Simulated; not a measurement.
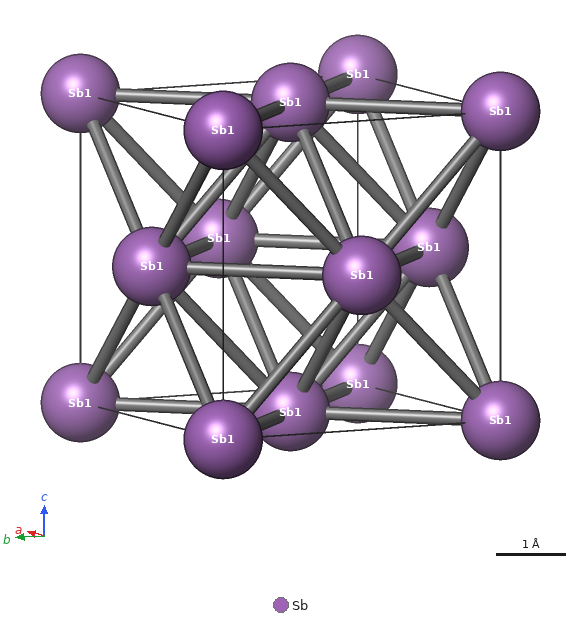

Figure 1. The structure (ball-and-stick view of the cell 4 times as large as that of the calculation, set on its symmetry axes, seen at an oblique angle; atoms are numbered from 1 in the order of the input). Near neighbours in the crystal (not all of them lie inside the picture): Sb has 12 Sb at 3.22 Å.

**What a change does: single-point calculation on Sb**

System: Sb (1 atom in the cell).
Method of run 1: DFT, LDA (PW92), plane waves (420 eV) with PAW, scalar-relativistic, no spin polarisation.

Text and figures count atoms from 1; the logs count them from 0 in places.

Input, run 1:
```yaml
crystal:
  lattice:
    - [0.0, 2.2783188172, 2.2783188172]
    - [2.2783188172, 0.0, 2.2783188172]
    - [2.2783188172, 2.2783188172, 0.0]
  atoms:
    - { symbol: Sb, position: [0.0, 0.0, 0.0] }
hamiltonian:
  xc: lda
  pseudopotentials:
    kind: paw
    paw:
      Sb: "pseudopotentials/Sb.paw"
basis:
  ecutwfc: 420
  fft_grid_basis: typed
kpoints:
  mp_grid: { grid: [13, 13, 13], shift: [0, 0, 0] }
magnetization:
  spin_polarized: false
scf:
  occupations: { method: fermi_dirac, width: 0.1 }
  lower_state_search: "off"
output:
  stress: true
  write_density: true
  write_potential: true
  elf: true
  volumetric_format: npy
```

Hardware: 2 threads of an Arm (aarch64) CPU, shared host.

Output, shortened to warnings, some set-up lines, iterations and results (run 1):
```
Warning: [file] the record states the generating functional pbe (its physics header spells it `PBE`), which answers neither for hamiltonian.xc's functional nor for the lda family's — results may be inconsistent (PPs are generated against a specific XC)
Basis set: ecut = 420 eV, 459 PW (Γ)
Symmetry: 48 space group operations
k-points: 84 of 2197
Initial density: superposition of atomic densities (neutral atoms: chi_scale 0, normalization atom), corrected by the library's trained network
[...]
SCF iter   1: F=—  HF=-6335.498502 eV  |F-HF|=—  |Δ(HF+E_count)|=         —  Δρ=7.42e-3  dr2=4.84e-3  ethr=1.77e-3  ⟨swp⟩=5.0  Hψ=5892  notcnv=0
SCF iter   2: F=—  HF=-6335.496451 eV  |F-HF|=—  |Δ(HF+E_count)|=   2.05e-3  Δρ=4.01e-3  dr2=1.46e-3  ethr=3.23e-5  ⟨swp⟩=1.6  Hψ=1746  notcnv=0
SCF iter   3: F=—  HF=-6335.495893 eV  |F-HF|=—  |Δ(HF+E_count)|=   5.58e-4  Δρ=3.91e-4  dr2=4.12e-5  ethr=9.74e-6  ⟨swp⟩=2.0  Hψ=1384  notcnv=0
SCF iter   4: F=—  HF=-6335.495898 eV  |F-HF|=—  |Δ(HF+E_count)|=   5.27e-6  Δρ=4.58e-4  dr2=4.46e-5  ethr=2.75e-7  ⟨swp⟩=2.0  Hψ=1622  notcnv=0
SCF iter   5: F=—  HF=-6335.495871 eV  |F-HF|=—  |Δ(HF+E_count)|=   2.71e-5  Δρ=1.68e-4  dr2=6.33e-6  ethr=2.75e-7  ⟨swp⟩=2.7  Hψ=1741  notcnv=0
SCF iter   6: F=—  HF=-6335.495867 eV  |F-HF|=—  |Δ(HF+E_count)|=   4.37e-6  Δρ=2.40e-5  dr2=1.31e-7  ethr=4.22e-8  ⟨swp⟩=2.0  Hψ=1598  notcnv=0
SCF iter   7: F=-6335.495867 eV  HF=-6335.495867 eV  |F-HF|=7.74e-10  |Δ(HF+E_count)|=   9.53e-8  Δρ=1.50e-6  dr2=5.56e-10  ethr=6.67e-10  ⟨swp⟩=9.1  Hψ=6818  notcnv=0
SCF 1 converged in 7 iterations: F = -6335.495867 eV  dr2 = 5.56e-10
SCF converged after 7 iterations
Free energy (F): -6335.495867 eV
Harris-Foulkes:  -6335.495867 eV  (|F-HF|=7.74e-10)
Internal energy: -6335.473780 eV  (E = F + TS)
E sigma→0 (E₀):  -6335.484824 eV
Entropy (-TS):   -0.022086 eV (-22.086 meV/atom)
Fermi energy:    13.562515 eV
--- Per-component energies (eV) ---
  E_band       = -117.256544
  E_kinetic    = 210.378965
  E_local      = -1333.936204  (includes V_loc(G=0)·N_el)
  E_nonlocal   = 366.039975
  E_hartree    = 616.654519
  E_xc         = -139.279282
  E_vxc        = -99.124279  (∫ρ·V_xc dr)
  E_paw        = -4425.896203  (= ΣΔE_a)
  E_vpaw       = -493.925217  (= ΣTr[D̂ρ^β])
  E_aug_tail   = -0.000002  (compensation charges beyond the density's cutoff)
  E_ewald      = -1629.994372
  E_core_change = 0.558824  (= ΣΔE_core)
  E_smearing   = -0.022086  (= −TS)
  E_closure    = -0.000000  (closes the sum)
  Σ components = -6335.495867   (vs F -6335.495867, Δ=0.00e0)
--- Stress (GPa, compression-positive) ---
        7.015867       0.000000      -0.000000
       -0.000000       7.015867      -0.000000
        0.000000       0.000000       7.015867
  P = ⅓ Tr σ = 7.0159 GPa (70.159 kbar)
```

For run 2 the input was changed thus:
```diff
-    - [0.0, 2.2783188172, 2.2783188172]
-    - [2.2783188172, 0.0, 2.2783188172]
-    - [2.2783188172, 2.2783188172, 0.0]
+    - [0.0, 2.244809261, 2.244809261]
+    - [2.244809261, 0.0, 2.244809261]
+    - [2.244809261, 2.244809261, 0.0]
```

Predict how the results change.

With the same functional and potentials, run 2 lies 60.2 meV per atom higher. The pressure goes from 7.02 to 11.93 GPa. The volume per atom goes from 23.65 to 22.62 Å³. The cell is scaled evenly with the atoms at fixed fractional positions, so −ΔP/Δ ln V estimates the bulk modulus midway between the two volumes: about 110 GPa. The SCF takes 6 iterations against 7.

Output, shortened to warnings, some set-up lines, iterations and results (run 2):
```
Warning: [file] the record states the generating functional pbe (its physics header spells it `PBE`), which answers neither for hamiltonian.xc's functional nor for the lda family's — results may be inconsistent (PPs are generated against a specific XC)
Basis set: ecut = 420 eV, 459 PW (Γ)
Symmetry: 48 space group operations
k-points: 84 of 2197
Initial density: superposition of atomic densities (neutral atoms: chi_scale 0, normalization atom), corrected by the library's trained network
[...]
SCF iter   1: F=—  HF=-6335.438218 eV  |F-HF|=—  |Δ(HF+E_count)|=         —  Δρ=7.81e-3  dr2=5.03e-3  ethr=1.77e-3  ⟨swp⟩=5.0  Hψ=5879  notcnv=0
SCF iter   2: F=—  HF=-6335.436268 eV  |F-HF|=—  |Δ(HF+E_count)|=   1.95e-3  Δρ=4.23e-3  dr2=1.53e-3  ethr=3.35e-5  ⟨swp⟩=1.5  Hψ=1731  notcnv=0
SCF iter   3: F=—  HF=-6335.435699 eV  |F-HF|=—  |Δ(HF+E_count)|=   5.69e-4  Δρ=3.28e-4  dr2=2.81e-5  ethr=1.02e-5  ⟨swp⟩=2.8  Hψ=1449  notcnv=0
SCF iter   4: F=—  HF=-6335.435721 eV  |F-HF|=—  |Δ(HF+E_count)|=   2.21e-5  Δρ=5.18e-4  dr2=5.48e-5  ethr=1.87e-7  ⟨swp⟩=2.0  Hψ=1624  notcnv=0
SCF iter   5: F=—  HF=-6335.435684 eV  |F-HF|=—  |Δ(HF+E_count)|=   3.68e-5  Δρ=7.51e-5  dr2=1.31e-6  ethr=1.87e-7  ⟨swp⟩=2.0  Hψ=1599  notcnv=0
SCF iter   6: F=-6335.435683 eV  HF=-6335.435683 eV  |F-HF|=3.59e-9  |Δ(HF+E_count)|=   8.91e-7  Δρ=3.36e-6  dr2=2.68e-9  ethr=6.67e-10  ⟨swp⟩=7.6  Hψ=7033  notcnv=0
SCF 1 converged in 6 iterations: F = -6335.435683 eV  dr2 = 2.68e-9
SCF converged after 6 iterations
Free energy (F): -6335.435683 eV
Harris-Foulkes:  -6335.435683 eV  (|F-HF|=3.59e-9)
Internal energy: -6335.415238 eV  (E = F + TS)
E sigma→0 (E₀):  -6335.425461 eV
Entropy (-TS):   -0.020445 eV (-20.445 meV/atom)
Fermi energy:    14.393154 eV
--- Per-component energies (eV) ---
  E_band       = -105.950774
  E_kinetic    = 211.334691
  E_local      = -1297.248800  (includes V_loc(G=0)·N_el)
  E_nonlocal   = 366.262355
  E_hartree    = 603.776578
  E_xc         = -139.725333
  E_vxc        = -99.703739  (∫ρ·V_xc dr)
  E_paw        = -4426.047317  (= ΣΔE_a)
  E_vpaw       = -494.150984  (= ΣTr[D̂ρ^β])
  E_aug_tail   = -0.000002  (compensation charges beyond the density's cutoff)
  E_ewald      = -1654.326233
  E_core_change = 0.558824  (= ΣΔE_core)
  E_smearing   = -0.020445  (= −TS)
  E_closure    = -0.000000  (closes the sum)
  Σ components = -6335.435683   (vs F -6335.435683, Δ=0.00e0)
--- Stress (GPa, compression-positive) ---
       11.933790       0.000000      -0.000000
       -0.000000      11.933790      -0.000000
       -0.000000       0.000000      11.933790
  P = ⅓ Tr σ = 11.9338 GPa (119.338 kbar)
```

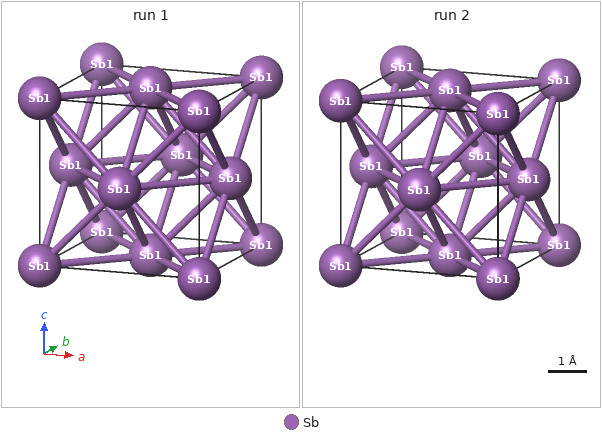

Figure 2. The two input geometries at one scale (ball-and-stick view of the cell 4 times as large as that of the calculation, set on its symmetry axes, seen slightly off an axis). The atoms keep their places relative to the cell (all moves are under 0.005 Å). The volume changes by −4.3 %, with a = b = c 4.557 → 4.490 Å (−1.5 %). Among the contacts that change: Sb1–Sb1 3.222 → 3.175 Å.

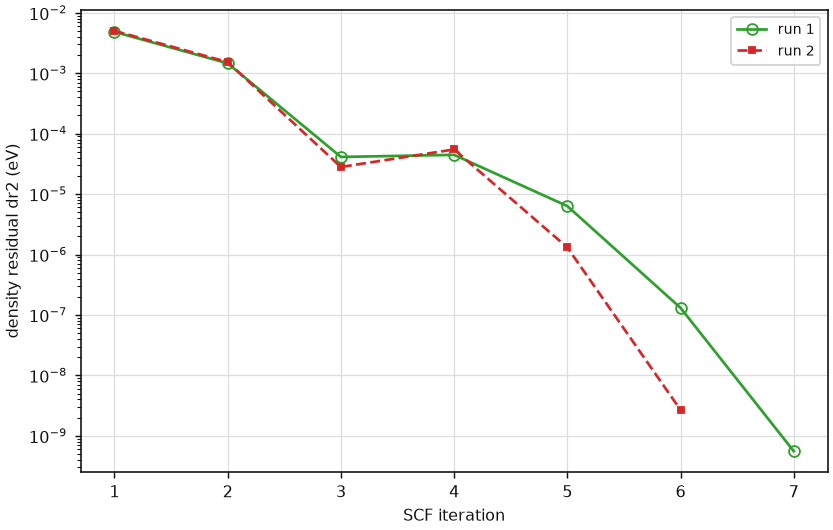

Figure 3. Convergence of the two runs: density residual dr2 against the SCF iteration. Run 1 takes 7 iterations in all, and run 2 takes 6.

The two runs side by side:

| quantity | run 1 | run 2 |
| --- | --- | --- |
| outcome | converged | converged |
| free energy per atom (eV) | −6335.4959 | −6335.4357 |
| energy per atom, smearing taken to zero (eV) | −6335.4848 | −6335.4255 |
| pressure (GPa) | 7.02 | 11.93 |
| volume per atom (Å³) | 23.65 | 22.62 |
| SCF iterations | 7 | 6 |
| irreducible k-points | 84 | 84 |
| plane waves at Γ | 459 | 459 |
| wall time (shared host) | 1 s | 1.5 s |

For both runs: Warnings: the PAW datasets were made with another functional. For run 1: The cell is under a pressure of 7.0 GPa at this level, so it is not at its volume of zero pressure. For run 2: The cell is under a pressure of 11.9 GPa at this level, so it is not at its volume of zero pressure.
